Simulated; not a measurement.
**AlN: geometry relaxation**

- system: AlN (P6₃mc, 12 atoms in the cell)
- method: DFT PBE, scalar-relativistic, plane waves, PAW, no spin polarisation

The structure was made by a generator, so it may or may not be a known phase.

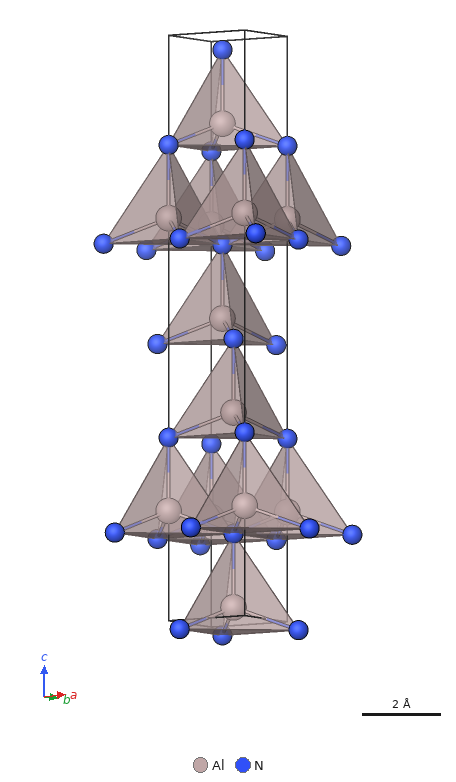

Fig. 1: The input geometry (polyhedral view of the cell of the calculation, seen at an oblique angle; polyhedra are completed across the faces of the cell).

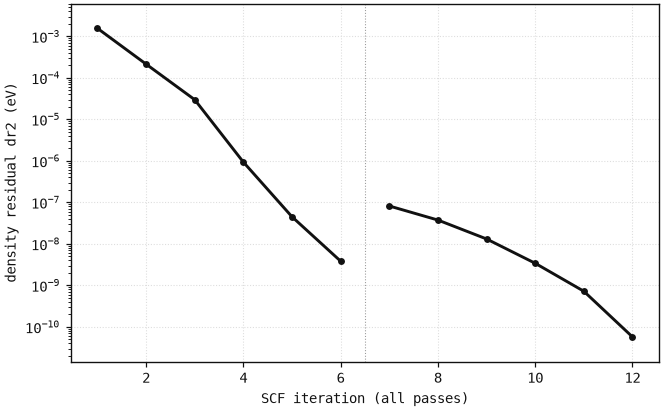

Fig. 2: Convergence of the self-consistent field: density residual dr2 against the SCF iteration. The dotted lines part the SCF passes of the relaxation: geometry steps, rejected trials and re-solves on a re-selected basis. The passes take 6 and 6 iterations.

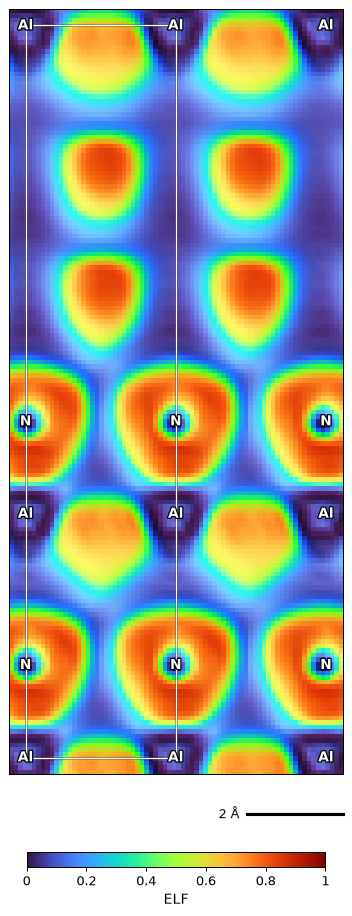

Fig. 3: Electron localisation function on the (100) plane of the conventional cell. Atoms in the plane: Al and N. Al–N (1.91 Å): the ELF is about 0.85 at the midpoint. The fields are those of the smooth PAW valence density.

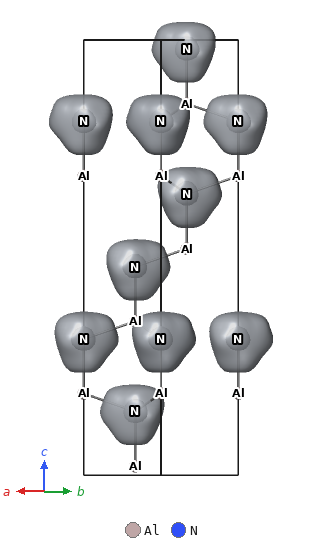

Fig. 4: Isosurface of the electron localisation function at 0.65 (grey), seen along [110]. Only the valence region is drawn (cores and ρ < 0.01 e/Å³ removed). Sticks mark near contacts. The outline is the cell set on symmetry axes. Values along some short contacts: Al–N (1.90 Å): the ELF is about 0.85 at the midpoint.

The input that produced these results follows, with the program's output.

Input file:
```yaml
crystal:
  lattice:
    - [3.1181788, 0.0, 0.0]
    - [-1.5590894, 2.7004221, 0.0]
    - [0.0, 0.0, 15.1983573]
  atoms:
    - { symbol: Al, position: [0.0, 0.0, 0.187638] }
    - { symbol: Al, position: [0.0, 0.0, 0.687638] }
    - { symbol: Al, position: [0.3333333, 0.6666667, 0.52055] }
    - { symbol: Al, position: [0.6666667, 0.3333333, 0.02055] }
    - { symbol: Al, position: [0.3333333, 0.6666667, 0.853397] }
    - { symbol: Al, position: [0.6666667, 0.3333333, 0.353397] }
    - { symbol: "N", position: [0.0, 0.0, 0.312786] }
    - { symbol: "N", position: [0.0, 0.0, 0.812786] }
    - { symbol: "N", position: [0.3333333, 0.6666667, 0.979256] }
    - { symbol: "N", position: [0.6666667, 0.3333333, 0.479256] }
    - { symbol: "N", position: [0.3333333, 0.6666667, 0.646372] }
    - { symbol: "N", position: [0.6666667, 0.3333333, 0.146372] }
basis:
  ecutwfc: 420
kpoints:
  mp_grid: { grid: [12, 12, 2] }
hamiltonian:
  xc: pbe
scf:
  occupations: { method: gaussian, width: 0.02 }
output:
  forces: true
  stress: true
  eigenvalues: true
  write_density: true
  write_potential: true
  elf: true
  volumetric_format: npy
relax:
  adjacent_minimum: "off"
  f_tol: 0.01
  max_steps: 80
  cell: { stress_tol: 0.05 }
```

Launch command:
```bash
dft run input.yaml --threads 4 --pin off --max-ram 8192MiB --backend cpu --events-out ev --progress --plain --runs-dir out
```

Output:
```
Engine: dft, aarch64-unknown-linux-gnu
Pseudopotentials: kind: paw
Pseudopotential: Al, paw, valence charge 3, recommended cutoff 420 eV (normal), Al.paw
Pseudopotential: N, paw, valence charge 5, recommended cutoff 420 eV (normal), N.paw
Functional definition: PBE
  parameter kappa = 0.804
  parameter beta = 0.06672455060314922
  exchange = pbe_x(kappa = kappa, mu = beta*pi^2/3)
  correlation = pbe_c(beta = beta)
Crystal: 12 atoms, lattice volume = 127.976 Å³
Basis set: ecut = 420 eV, 2475 PW (Γ), exchange–correlation on 48×48×216 points (8 copies of the dense FFT grid, shifted against one another)
Bands: 36, of which v1, the nominal top of the filled ones, is band 24 counted from 1 (23 counted from 0)
Symmetry: 12 space group operations
Space group: P63mc (ITA 186), of the structure as read, at distance tolerance 5.0e-5 Å
k-points: 38 of 288
Non-local potential: Al, projectors of the file, l = 0: 2, l = 1: 2, l = 2: 1
Non-local potential: N, projectors of the file, l = 0: 2, l = 1: 2, l = 2: 1
PAW form: soft (Blöchl's): semilocal exchange-correlation on the pseudo side does not see the compensation charge
PAW one-centre angular grid: Al, 110 points (default); XC on 64 Gauss nodes
PAW one-centre angular grid: N, 110 points (default); XC on 64 Gauss nodes
Initial density: superposition of atomic densities (neutral atoms: chi_scale 0, normalization atom), corrected by the library's trained network
Initial wavefunctions: pseudopotential atomic-orbital guess
Functional: x = pbe(κ = 0.804, μ = 0.2195149727645171), c = pbe(β = 0.06672455060314922)
SCF iter   1: F=—  HF=-5545.346623 eV  |F-HF|=—  |Δ(HF+E_count)|=         —  Δρ=9.22e-4  dr2=1.56e-3  ethr=1.77e-3  ⟨swp⟩=7.5  Hψ=7229  notcnv=0  defer=38
preconditioner: auto → none  [insulator: Δε(μ)=3.805 eV  Ē_g=13.005 eV  σ=0.020 eV  W_gap=1.00  n_scr=10 (ndim 8)  ℏωp=22.7 eV  f_vac=0.000  D(μ)=0.00/eV (n_scr^D=0)  ε∞_Penn≈4.1]
SCF iter   2: F=—  HF=-5545.346478 eV  |F-HF|=—  |Δ(HF+E_count)|=   1.45e-4  Δρ=4.32e-4  dr2=2.14e-4  ethr=3.26e-6  ⟨swp⟩=2.0  Hψ=2609  notcnv=0  defer=221
SCF iter   3: F=—  HF=-5545.346642 eV  |F-HF|=—  |Δ(HF+E_count)|=   1.64e-4  Δρ=1.46e-4  dr2=2.97e-5  ethr=4.47e-7  ⟨swp⟩=2.1  Hψ=1788  notcnv=0  defer=221
SCF iter   4: F=—  HF=-5545.346637 eV  |F-HF|=—  |Δ(HF+E_count)|=   4.64e-6  Δρ=3.70e-5  dr2=9.33e-7  ethr=6.18e-8  ⟨swp⟩=2.0  Hψ=1811  notcnv=0  defer=221
iter 5 did not close the SCF: its close was put off for the readings that it lacked (scf_convergence_deferred on its scf_iter line)
SCF iter   5: F=-5545.346638 eV  HF=-5545.346638 eV  |F-HF|=5.14e-8  |Δ(HF+E_count)|=   8.80e-7  Δρ=8.96e-6  dr2=4.49e-8  ethr=1.94e-9  ⟨swp⟩=2.2  Hψ=1929  notcnv=0  defer=221
SCF iter   6: F=-5545.346638 eV  HF=-5545.346638 eV  |F-HF|=2.36e-10  |Δ(HF+E_count)|=   6.18e-8  Δρ=1.93e-6  dr2=3.82e-9  ethr=9.35e-11  ⟨swp⟩=13.1  Hψ=9112  notcnv=0
SCF 1 converged in 6 iterations: F = -5545.346638 eV  dr2 = 3.82e-9
  greatest PAW one-centre occupation: 0.787 electrons in one spin orbital (limit 2), on the N atom at site 7 (counted from 0), in its partial waves of l = 0
relax step   1: F+E_penalty+E_count = -5545.34663817 eV  Δ(F+E_penalty+E_count) = +0.000e0 eV  max|allowed force component| = 5.408e-4 eV/Å  Δτ_max = 0.0000 Å  P = -0.000 GPa  Ω = 127.976 Å³  (6 SCF iters, dr2 threshold 1.00e-7 eV, accepted)
Initial density: handed on by an earlier stage of this run
Initial wavefunctions: pseudopotential atomic-orbital guess (no wavefunctions were taken with the density)
iter 1 solved again at ethr=1.90e-8 eV; its pass at ethr=3.10e-3 eV (dr2=9.14e-6 eV) is discarded
SCF iter   1: F=—  HF=-5545.346659 eV  |F-HF|=—  |Δ(HF+E_count)|=         —  Δρ=1.06e-5  dr2=8.16e-8  ethr=1.90e-8  ⟨swp⟩=4.2  Hψ=11411  notcnv=0
preconditioner: auto → none  [insulator: Δε(μ)=3.803 eV  Ē_g=13.006 eV  σ=0.020 eV  W_gap=1.00  n_scr=10 (ndim 8)  ℏωp=22.7 eV  f_vac=0.000  D(μ)=0.00/eV (n_scr^D=0)  ε∞_Penn≈4.1]
SCF iter   2: F=—  HF=-5545.346638 eV  |F-HF|=—  |Δ(HF+E_count)|=   2.13e-5  Δρ=6.60e-6  dr2=3.74e-8  ethr=1.70e-10  ⟨swp⟩=3.0  Hψ=2796  notcnv=0
SCF iter   3: F=—  HF=-5545.346638 eV  |F-HF|=—  |Δ(HF+E_count)|=   3.44e-9  Δρ=4.15e-6  dr2=1.31e-8  ethr=7.78e-11  ⟨swp⟩=1.0  Hψ=1368  notcnv=0
SCF iter   4: F=—  HF=-5545.346638 eV  |F-HF|=—  |Δ(HF+E_count)|=  1.46e-11  Δρ=2.19e-6  dr2=3.40e-9  ethr=2.73e-11  ⟨swp⟩=1.0  Hψ=1368  notcnv=0
SCF iter   5: F=—  HF=-5545.346638 eV  |F-HF|=—  |Δ(HF+E_count)|=  3.37e-10  Δρ=1.00e-6  dr2=7.20e-10  ethr=7.09e-12  ⟨swp⟩=1.0  Hψ=1368  notcnv=0
SCF iter   6: F=-5545.346638 eV  HF=-5545.346638 eV  |F-HF|=5.46e-12  |Δ(HF+E_count)|=  5.46e-11  Δρ=2.97e-7  dr2=5.72e-11  ethr=1.00e-12  ⟨swp⟩=5.0  Hψ=6147  notcnv=0
SCF 2 converged in 6 iterations: F = -5545.346638 eV  dr2 = 5.72e-11
relax step   2: F+E_penalty+E_count = -5545.34663817 eV  Δ(F+E_penalty+E_count) = -1.697e-9 eV  max|allowed force component| = 5.628e-4 eV/Å  Δτ_max = 0.0000 Å  P = -0.000 GPa  Ω = 127.976 Å³  stress off target by 1.52e-3 GPa  SCF on the basis re-selected at this cell (its energy is not comparable with the rows above)  (6 SCF iters)
basis re-selected at this cell: Δ(F+E_penalty+E_count) = -1.697e-9 eV, ΔP = +0.000 GPa vs the last step (what re-selecting the basis moved, of the pressure what is left beyond the Pulay correction that the steps carried, after the strain that the cell walked since its last selection, with what the two solves' SCF thresholds leave and, on support functions, any second-order correction that the steps lacked; it is no measure of the basis error at this ecutwfc). This SCF's stress stands 1.52e-3 GPa from its target on what of the cell is left free (relax.cell.stress_tol is 5.00e-2 GPa) and its largest allowed force component is 5.63e-4 eV/Å (relax.f_tol is 1.00e-2 eV/Å): within both
SCF converged after 6 iterations
Free energy (F): -5545.346638 eV
Harris-Foulkes:  -5545.346638 eV  (|F-HF|=5.46e-12)
Internal energy: -5545.346638 eV  (E = F + TS)
E sigma→0 (E₀):  -5545.346638 eV
Fermi energy:    8.685635 eV
--- Per-component energies (eV) ---
  E_band       = 82.688997
  E_kinetic    = 951.037728
  E_local      = -1351.585209  (includes V_loc(G=0)·N_el)
  E_nonlocal   = 331.732784
  E_hartree    = 467.974552
  E_xc         = -609.400675
  E_vxc        = -645.666412  (∫ρ·V_xc dr)
  E_paw        = -3570.203099  (= ΣΔE_a)
  E_vpaw       = -138.779514  (= ΣTr[D̂ρ^β])
  E_aug_tail   = 0.000585  (compensation charges beyond the density's cutoff)
  E_ewald      = -1764.903304
  E_smearing   = -0.000000  (= −TS)
  E_closure    = -0.000000  (closes the sum)
  Σ components = -5545.346638   (vs F -5545.346638, Δ=0.00e0)
--- Forces (eV/Å), atoms counted from 1 ---
  atom   1  Al     0.00000000     0.00000000     0.00043622
  atom   2  Al     0.00000000    -0.00000000     0.00043622
  atom   3  Al    -0.00000000    -0.00000000     0.00056059
  atom   4  Al     0.00000000     0.00000000     0.00056059
  atom   5  Al     0.00000000     0.00000000     0.00024191
  atom   6  Al     0.00000000    -0.00000000     0.00024191
  atom   7  N      0.00000000    -0.00000000    -0.00045093
  atom   8  N     -0.00000000     0.00000000    -0.00045093
  atom   9  N      0.00000000    -0.00000000    -0.00044973
  atom  10  N     -0.00000000     0.00000000    -0.00044973
  atom  11  N     -0.00000000     0.00000000    -0.00035102
  atom  12  N      0.00000000    -0.00000000    -0.00035102
  max |Σ_I F_I| component: 2.59e-5 eV/Å
--- Stress (GPa, compression-positive) ---
       -0.001143      -0.000000       0.000000
        0.000000      -0.001143       0.000000
        0.000000       0.000000       0.001520
  P = ⅓ Tr σ = -0.0003 GPa (-0.003 kbar)
--- Band table (eV; the first three rows and the last of 38) ---
  k-point 0: bands = ["-8.1123", "-7.7536", "-7.6880", "-6.7716", "-6.7375", "-6.1081", "0.9958", "2.2391", "2.3093", "4.8999", "4.9647", "6.1963", "6.1963", "6.2805", "6.2805", "6.3658", "6.3658", "6.5764", "6.5764", "6.6005", "6.6005", "6.7282", "6.7282", "6.7842", "10.7755", "12.1471", "12.2883", "13.4286", "13.6864", "13.7455", "16.6445", "16.6949", "17.1349", "17.7703", "17.7703", "17.9464"]
  k-point 1: bands = ["-8.0125", "-8.0125", "-7.2754", "-7.2754", "-6.2982", "-6.2982", "1.3463", "1.3463", "3.5419", "3.5419", "6.1904", "6.1904", "6.2255", "6.2255", "6.2255", "6.2255", "6.4579", "6.4579", "6.4579", "6.4579", "6.6902", "6.6902", "6.6902", "6.6902", "11.2694", "11.2694", "13.0475", "13.0475", "13.7349", "13.7349", "16.6842", "16.6842", "17.3831", "17.3831", "17.8790", "17.8790"]
  k-point 2: bands = ["-8.0247", "-7.6710", "-7.6052", "-6.7051", "-6.6707", "-6.0571", "1.1015", "2.2925", "2.3635", "4.7789", "4.8451", "5.7972", "5.9467", "6.0303", "6.0723", "6.1871", "6.2365", "6.2636", "6.3681", "6.4462", "6.5341", "6.5609", "6.7187", "6.7529", "11.2151", "12.3942", "12.5256", "13.6790", "13.9490", "14.1052", "15.9830", "16.0271", "16.8363", "17.5750", "17.9355", "18.0006"]
  k-point 37: bands = ["-5.7178", "-5.7178", "-5.6461", "-5.6461", "-5.6192", "-5.6192", "2.2399", "2.2399", "2.2923", "2.2923", "2.4425", "2.4425", "3.1578", "3.1578", "3.4931", "3.4931", "3.7606", "3.7606", "5.1335", "5.1335", "5.4475", "5.4475", "5.7083", "5.7083", "12.5369", "12.5369", "12.9355", "12.9355", "14.1681", "14.1681", "15.3570", "15.3570", "16.7100", "16.7100", "16.8840", "16.8840"]
--- Relaxed structure (1 steps of the walk, 1 accepted, 1 SCFs on fresh bases) ---
  F+E_penalty+E_count = -5545.34663817 eV   max|allowed force component| = 5.628e-4 eV/Å   (the final SCF, on the basis selected at the relaxed cell)
  cell:  # Å, volume = 127.9762 Å³
    - [3.1181788263606145, 0.0, 0.0]
    - [-1.5590894131803072, 2.7004220771710385, 0.0]
    - [0.0, 0.0, 15.1983573]
  atoms:
    - { symbol: Al, position: [0.0, 0.0, 0.18763799999999997] }
    - { symbol: Al, position: [0.0, 0.0, 0.6876379999999999] }
    - { symbol: Al, position: [0.3333333333333333, 0.6666666666666666, 0.52055] }
    - { symbol: Al, position: [0.6666666666666666, 0.3333333333333333, 0.020549999999999995] }
    - { symbol: Al, position: [0.3333333333333333, 0.6666666666666666, 0.8533969999999999] }
    - { symbol: Al, position: [0.6666666666666666, 0.3333333333333333, 0.353397] }
    - { symbol: N, position: [0.0, 0.0, 0.312786] }
    - { symbol: N, position: [0.0, 0.0, 0.8127859999999999] }
    - { symbol: N, position: [0.3333333333333333, 0.6666666666666666, 0.9792559999999999] }
    - { symbol: N, position: [0.6666666666666666, 0.3333333333333333, 0.47925599999999996] }
    - { symbol: N, position: [0.3333333333333333, 0.6666666666666666, 0.646372] }
    - { symbol: N, position: [0.6666666666666666, 0.3333333333333333, 0.146372] }
```

Trajectory as extended XYZ (Å, eV, eV/Å), 2 frames, from step=1 to step=2:
```
12
Lattice="3.1182 0.0000 0.0000 -1.5591 2.7004 0.0000 0.0000 0.0000 15.1984" Properties=species:S:1:pos:R:3:forces:R:3 step=1 energy=-5545.34664 pressure_GPa=-0.00
Al    0.0000    0.0000    2.8518    0.0000   0.0000   0.0005
Al    0.0000    0.0000   10.4510    0.0000   0.0000   0.0005
Al    0.0000    1.8003    7.9115    0.0000   0.0000   0.0005
Al    1.5591    0.9001    0.3123    0.0000   0.0000   0.0005
Al    0.0000    1.8003   12.9702    0.0000   0.0000   0.0002
Al    1.5591    0.9001    5.3711    0.0000   0.0000   0.0002
N     0.0000    0.0000    4.7538    0.0000   0.0000  -0.0005
N     0.0000    0.0000   12.3530    0.0000   0.0000  -0.0005
N     0.0000    1.8003   14.8831    0.0000   0.0000  -0.0004
N     1.5591    0.9001    7.2839    0.0000   0.0000  -0.0004
N     0.0000    1.8003    9.8238    0.0000   0.0000  -0.0003
N     1.5591    0.9001    2.2246    0.0000   0.0000  -0.0003
12
Lattice="3.1182 0.0000 0.0000 -1.5591 2.7004 0.0000 0.0000 0.0000 15.1984" Properties=species:S:1:pos:R:3:forces:R:3 step=2 energy=-5545.34664 pressure_GPa=-0.00
Al    0.0000    0.0000    2.8518    0.0000   0.0000   0.0004
Al    0.0000    0.0000   10.4510    0.0000   0.0000   0.0004
Al    0.0000    1.8003    7.9115    0.0000   0.0000   0.0006
Al    1.5591    0.9001    0.3123    0.0000   0.0000   0.0006
Al    0.0000    1.8003   12.9702    0.0000   0.0000   0.0002
Al    1.5591    0.9001    5.3711    0.0000   0.0000   0.0002
N     0.0000    0.0000    4.7538    0.0000   0.0000  -0.0005
N     0.0000    0.0000   12.3530    0.0000   0.0000  -0.0005
N     0.0000    1.8003   14.8831    0.0000   0.0000  -0.0004
N     1.5591    0.9001    7.2839    0.0000   0.0000  -0.0004
N     0.0000    1.8003    9.8238    0.0000   0.0000  -0.0004
N     1.5591    0.9001    2.2246    0.0000   0.0000  -0.0004
```

Summary:

```csv
quantity,value
outcome,converged
space group (tolerance 0.01 Å),P6₃mc (186)
electrons treated,48
free energy,−5545.3466 eV
Fermi energy,8.686 eV
gap on the k-point mesh,3.80 eV
pressure,0.00 GPa
final volume,127.98 Å³
largest force (length of the vector) at the end,0.001 eV/Å
final cell,"a = 3.118 Å, b = 3.118 Å, c = 15.198 Å, α = 90.00°, β = 90.00°, γ = 120.00°"
hardware,"4 threads of Arm Neoverse V2, 24 GiB of memory available, shared host"
wall time,8.8 s (CPU time 34 s)
peak memory,0.48 GiB
```
